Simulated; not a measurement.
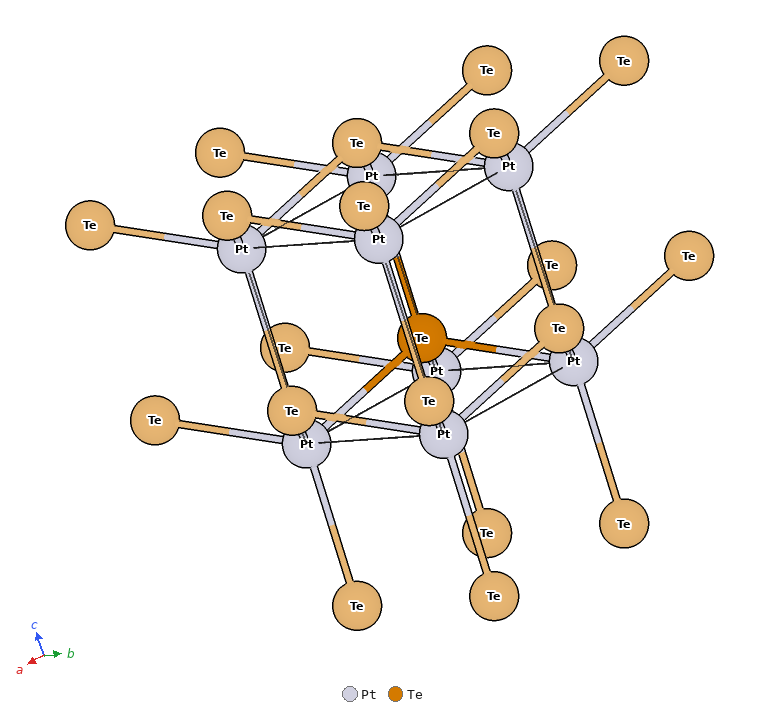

Drawn in the ball-and-stick manner and seen slightly off an axis. Lines trace the edges of the simulation cell. Every bond is drawn to its end, so some atoms lie outside the box, in fainter colours.

```xyz
2
Lattice="0.0000 2.9877 2.9877 2.9877 0.0000 2.9877 2.9877 2.9877 0.0000" Properties=species:S:1:pos:R:3 pbc="T T T"
Pt    0.0000    0.0000    0.0000
Te    1.4938    1.4938    1.4938
```

Level of theory and settings: DFT r2SCAN, scalar-relativistic, plane waves, PAW, plane-wave cutoff 500 eV, Brillouin-zone sampling on a 10×10×10 mesh, Gaussian smearing of 0.05 eV, collinear spins.

What does a Bader analysis give?

Answer. Te +0.49 e; Pt -0.49 e.

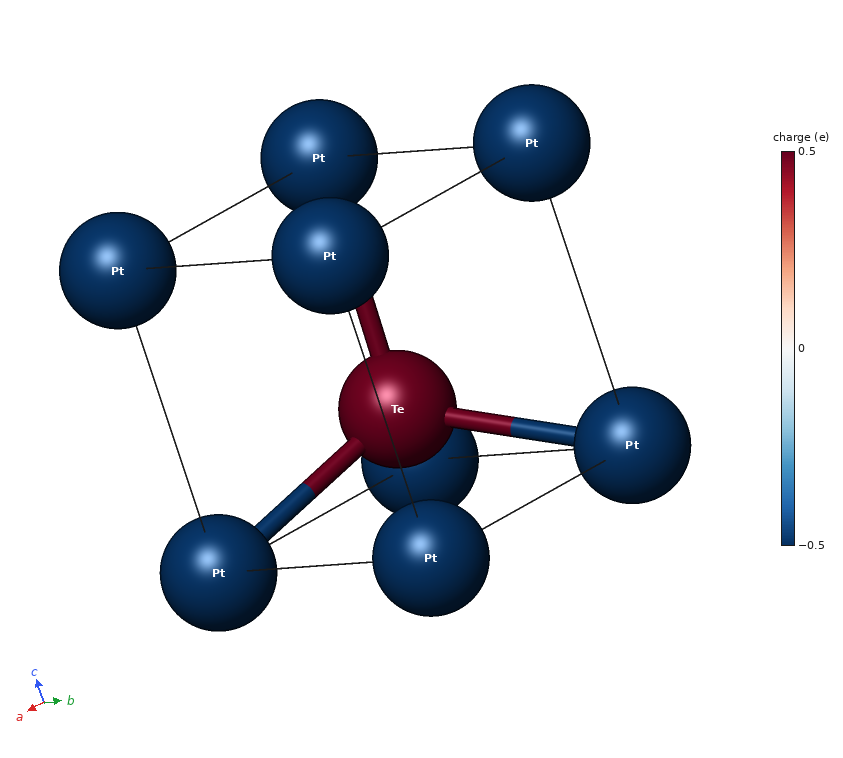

The atoms coloured by those charges.

Origin of the cell: a structure type filled with these elements by a generator (whether the compound takes this form wasn't checked). Earlier steps of the study, as a rule a relaxation of our own, may have changed the cell and positions, so they can lie some per cent off the listed ones. The program was used for an electronic-structure calculation on it.

Run time: the run behind this (2 atoms in its input, 2 SCF iterations) took 64 s on 2 threads of Arm Neoverse V1, with a peak memory of 0.57 GiB. The command was `dft run input.yaml --threads 2 --pin off --max-ram 2662MiB --backend cpu --events-out ev --progress --plain --runs-dir out`. The host was shared, and the program was a development build.
